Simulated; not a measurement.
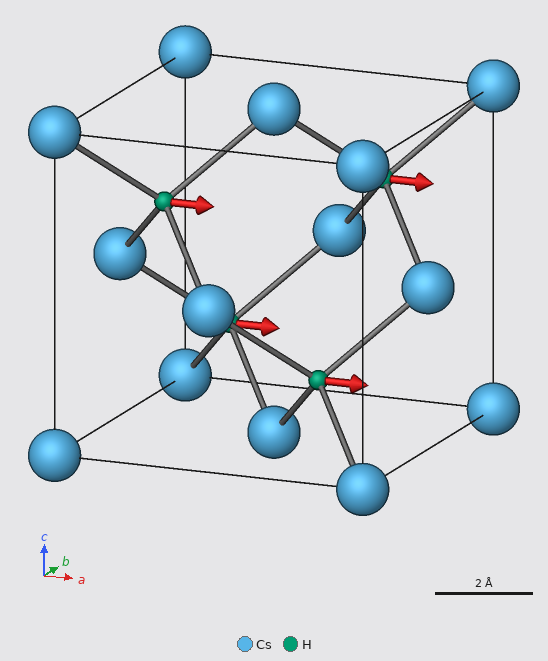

One vibrational mode of crystalline CsH (a generated structure) at a fixed volume at the zone centre. The red arrows are the displacements of the atoms (eigenvector over the root of the mass), of arbitrary overall length and sign. The picture is a ball-and-stick view of the conventional cell (4 times the calculation's cell), seen slightly off an axis. Lengths and directions refer to the drawn axes.

Level of theory: DFT PBEsol, spin-orbit coupling, plane waves, PAW. (plane-wave cutoff 420 eV; k-point mesh 6 × 6 × 6; occupations fixed; spin-orbit)

Frequencies are those without the non-analytic (LO–TO) term.

Give the symmetry, activity and frequency of this mode.

Answer. This is the T₂ mode (triply degenerate; one member of the set is drawn) at 471 cm⁻¹, the only optical level, infrared- and Raman-active by symmetry. The Cs atoms hardly move; the H sublattice moves as a whole against them, along a; the kinetic energy is shared as H 99 %, Cs 1 %. Its infrared intensity is 69 (D/Å)²/amu for the set. The value is the transverse one; the longitudinal partner lies at 670 cm⁻¹.

Run time: the PBEsol phonon run with spin-orbit coupling behind this took 83 s of wall time on one thread of Intel Xeon Platinum 8259CL (Skylake/Cascade Lake), with a peak memory of 0.93 GiB. The host was shared, and the program was a development build.
